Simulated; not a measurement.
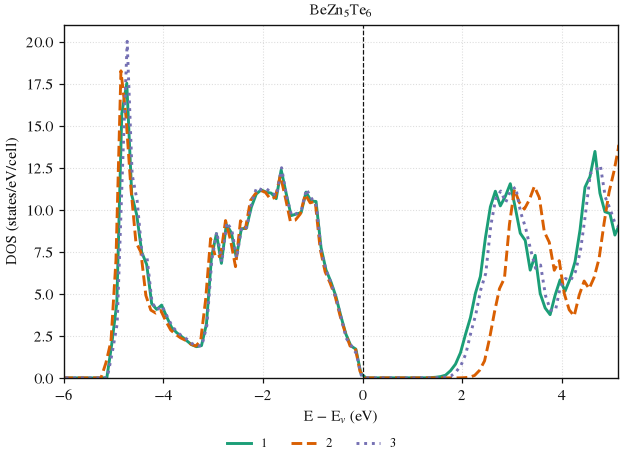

Total densities of states of BeZn$_{5}$Te$_{6}$, space group P-4m2, 12 atoms in the cell, by three methods on the same cell. Each is counted from its own valence-band top.

### Which curve is which? The methods: r2SCAN, PBE, LDA.

1 is LDA; 2 is r2SCAN; 3 is PBE. LDA gives a gap of 1.13 eV, r2SCAN gives a gap of 1.90 eV and PBE gives a gap of 1.35 eV.

Settings. LDA: DFT LDA, scalar-relativistic, plane waves, PAW, no spin polarisation, 6×6×2 k mesh, 420 eV cutoff, Gaussian smearing of 0.02 eV. r2SCAN: DFT r2SCAN, scalar-relativistic, plane waves, PAW, no spin polarisation, 6×6×2 k mesh, 500 eV cutoff, Gaussian smearing of 0.02 eV. PBE: DFT PBE, scalar-relativistic, plane waves, PAW, no spin polarisation, 6×6×2 k mesh, 420 eV cutoff, Gaussian smearing of 0.02 eV.

The structure is an invented one, so it need not be a known or stable phase. Spin-orbit coupling is left out, which matters for Te.

Wall times with 12 atoms in the input: PBE single point, 2.9 min; LDA single point, 2.9 min; r2SCAN single point, 4.5 min. They ran on one thread of AMD EPYC 9R45 (Zen 5). This isn't a like-for-like benchmark. The hosts were shared, so the times are rough. The program was a development build.
